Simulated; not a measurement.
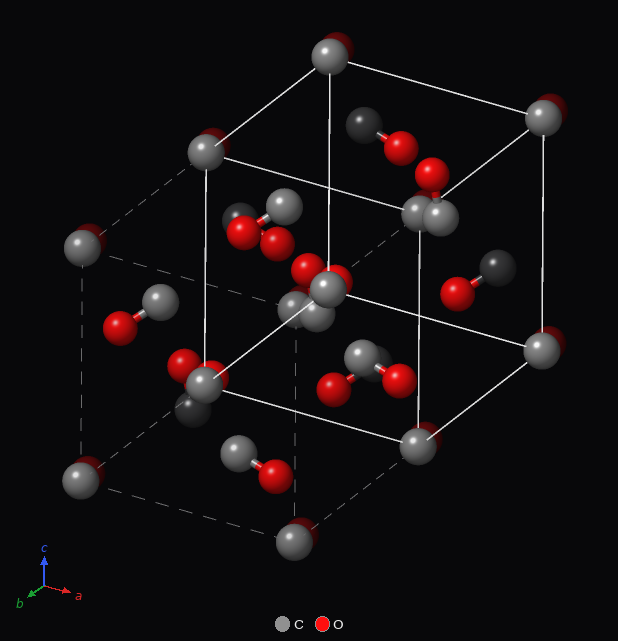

The figure gives a ball-and-stick picture of the atoms, viewed from a general direction. A 1×2×1 array of cells is drawn; the unit cell has the solid edges. Periodic images bonded to atoms of the box are shown as well, in fainter colours.

CO, a = 5.65 Å, b = 5.63 Å, c = 5.77 Å, α = 90.74°, β = 90.75°, γ = 87.45°.

Level of theory and settings: DFT, PAW plane waves, LDA, plane-wave cutoff 420 eV, k-grid 3×3×3, Fermi-Dirac smearing of 0.1 eV, no spin polarisation.

### What is the band gap, if any?

An insulator at this level, with a gap of 5.98 eV on the k-mesh (the true edges may lie between mesh points, so the gap can be somewhat smaller).

### Would the cell expand or shrink if it could?

The computed pressure is 6.0 GPa (compressed: it would expand).

Where the cell comes from: a known structure type with the cell strained and the atoms shaken on purpose. No relaxation was applied. It went into a calculation with the program.

At this level of theory the cell isn't at rest (compressed, at 6 GPa and force components up to 4.4 eV/Å), so its distances can differ from those at equilibrium, the more so the softer the solid.

Timing: the run behind this (8 atoms in its input) took 97 s (wall time) on 2 threads (processor not recorded). The program was a development build.
